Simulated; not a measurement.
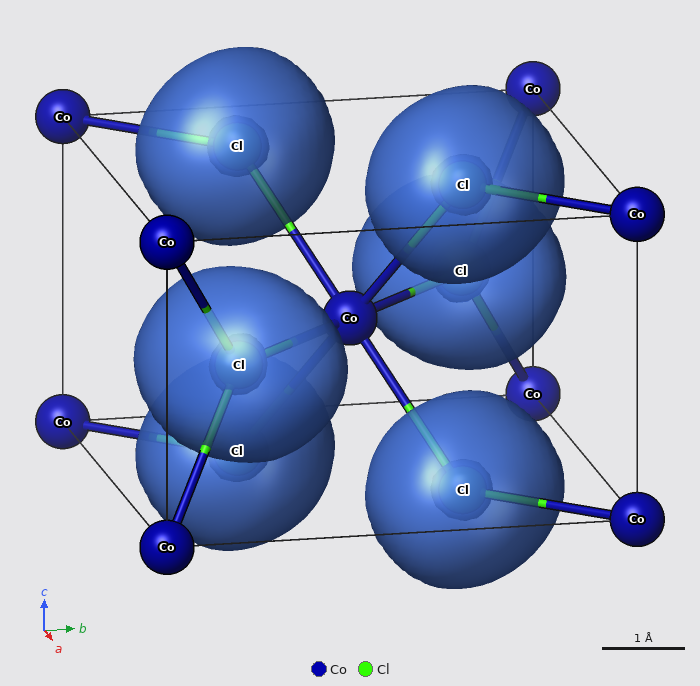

Figure. CoCl₂. Isosurface of the electron localisation function at 0.65 (blue), seen slightly off an axis. Core shells are left out. Sticks mark near contacts.

Space group P4₂/mnm; built by placing these elements on a known structure type; computed pressure about −4 GPa in this cell; not the lowest SCF solution found, which lies 11 meV/atom lower; Hubbard U of 2.62 eV on Co d only; site moments Co: +2.7 μB (×2) in one cell of 6 atoms, with smaller moments on Cl (up to +0.11 μB) (parallel moments (a ferromagnetic arrangement) in this solution); spin-polarised.

Level of theory: DFT, PAW plane waves, PBE+U.

In a PAW calculation such maps are meaningful between the atoms, not at the nuclei.

Where are the electrons localised?

Answer. At this value the surface marks out four regions wrapped around Cl (the valence shell of each), counted in one cell of 6 atoms. Regions shared between cells count once. Along the contacts the grid gives the following. Co–Cl (2.53 Å): the ELF peaks at about 0.90 in the valence shell of Cl, 0.8 Å from its nucleus, and drops to about 0.10 between the two atoms: no shared electron pair shows on this line.

Which way does charge flow, and how much by Bader's partition?

Answer. Electrons move from Co towards Cl. Bader charges: Co +1.21 and Cl −0.60 e.

The run behind this (6 atoms in its input) needed 89 s (wall time) on one thread (processor not recorded). The program was a development build.
